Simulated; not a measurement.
System: CdO₂, space group Fm-3m (No. 225) (one of a set of cubic test structures, which need not be the stable phase).

Method: equation of state of a cubic crystal from periodic Kohn-Sham density functional theory without spin, third-order Birch-Murnaghan fit to the free energies; pressure of the converged LAPW basis (development build). Level: r2SCAN.

- structure type: fluorite
- atoms in cell: 3
- space group number: 225
- lattice centring: face-centred primitive
- k mesh: 11×11×11
- occupation method: Fermi–Dirac
- occupation width: 0.1 eV
- datasets: all-electron LAPW
- density tolerance: 1e−09 eV
- bands: 28
- nucleus: point
- search for lower states: default

Predict the energy above the lowest point and pressure against volume. The volume takes the values 11.82, 12.20, 12.59, 12.97, 13.36 Å³/atom.

A third-order Birch–Murnaghan fit gives V0 = 12.31 Å³/atom, B0 = 124 GPa and B′ = 4.7. The energy above the lowest point is 8.0 meV/atom at volume 11.82 Å³/atom and 29.0 meV/atom at 13.36 Å³/atom; the lowest computed point is at volume 12.20 Å³/atom (0.0 meV/atom). The pressure falls from 5.6 GPa at volume 11.82 Å³/atom to −8.3 GPa at 13.36 Å³/atom, and changes sign near 12.32 Å³/atom.

```json
{"volume (Å³/atom)": "11.82", "energy above the lowest point (meV/atom)": "8.0", "pressure (GPa)": "5.6"}
{"volume (Å³/atom)": "12.20", "energy above the lowest point (meV/atom)": "0.0", "pressure (GPa)": "1.1"}
{"volume (Å³/atom)": "12.59", "energy above the lowest point (meV/atom)": "1.9", "pressure (GPa)": "-2.6"}
{"volume (Å³/atom)": "12.97", "energy above the lowest point (meV/atom)": "12.0", "pressure (GPa)": "-5.7"}
{"volume (Å³/atom)": "13.36", "energy above the lowest point (meV/atom)": "29.0", "pressure (GPa)": "-8.3"}
```

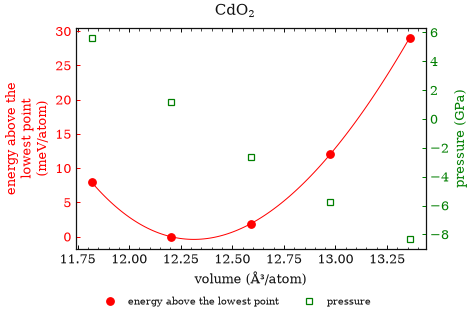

Note: cubic model structure, not the ambient form; no spin polarisation, a magnetic state may lie lower.
